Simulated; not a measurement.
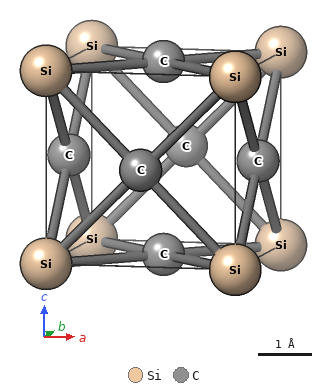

Starting structure of solid SiC₃ (a generated structure, set up in Pm-3m) (coarse preliminary run). Style: ball-and-stick. Shown: the cell of the calculation, slightly off an axis.

The calculation used DFT PBE, scalar-relativistic, plane waves, PAW.

Input
```yaml
crystal:
  lattice:
    - [3.74191828, 0.0, 0.0]
    - [0.0, 3.74191828, 0.0]
    - [0.0, 0.0, 3.74191828]
  atoms:
    - { symbol: Si, position: [0.0, 0.0, 0.0] }
    - { symbol: C, position: [0.0, 0.5, 0.5] }
    - { symbol: C, position: [0.5, 0.0, 0.5] }
    - { symbol: C, position: [0.5, 0.5, 0.0] }
basis:
  ecutwfc: 420
kpoints:
  mp_grid: { grid: [4, 4, 4] }
hamiltonian:
  xc: pbe
scf:
  occupations: { method: gaussian, width: 0.1 }
  lower_state_search: "off"
output:
  forces: true
  stress: true
  eigenvalues: true
relax:
  adjacent_minimum: "off"
  f_tol: 0.04
  max_steps: 70
  cell: { stress_tol: 0.4 }
```

Run as
```bash
dft run input.yaml --threads 1 --pin off --max-ram 2048MiB --backend cpu --events-out ev --progress --plain --runs-dir out
```

**Where does the relaxation end?**

Over 5 accepted moves (7 points after the start) the energy falls by 2.648 eV per cell of the calculation. All forces vanish by symmetry, so only the cell relaxes. The pressure goes from −25.76 to −0.04 GPa. At 2 points the geometry stayed and the basis and grid were re-selected for the new cell (energy shift of 7.7 meV per cell of the calculation at most each time). The atoms keep their places relative to the cell (all moves are under 0.005 Å). Cell: a = b = c 3.742 → 3.185 Å (−14.9 %). Volume −38.3 %. Some distances before and after: Si1–C2 2.646 → 2.252 Å. The space group stays Pm-3m (No. 221). Cost: 5.7 s on 1 thread of Arm Neoverse V1 (shared host), peak memory 0.27 GiB.

History of the run:

```csv
step,"E − E(0), meV/atom","pressure, GPa","volume, Å³/atom",note
0,0.00,-25.76,13.099,
1,-281.07,-25.70,11.275,
2,-542.67,-20.88,9.629,
3,-663.72,-1.08,8.151,
4,-664.00,-0.17,8.106,
5,-662.08,-0.55,8.106,"same geometry, new basis"
6,-662.19,-0.02,8.081,
7,-662.11,-0.04,8.081,"same geometry, new basis"
```

Final geometry:

```xyz
4
Lattice="3.1855 0.0000 0.0000 0.0000 3.1855 0.0000 0.0000 0.0000 3.1855" Properties=species:S:1:pos:R:3 pbc="T T T"
Si    0.0000    0.0000    0.0000
C     0.0000    1.5927    1.5927
C     1.5927    0.0000    1.5927
C     1.5927    1.5927    0.0000
```

After the run, drawn alike:

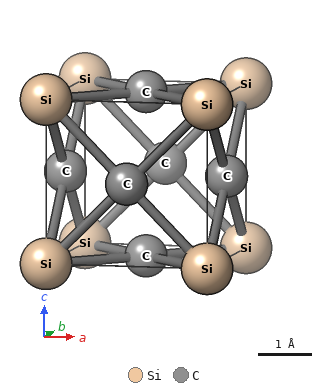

Limits of the set-up: the k-point mesh may be coarse for a cell with partly filled bands.
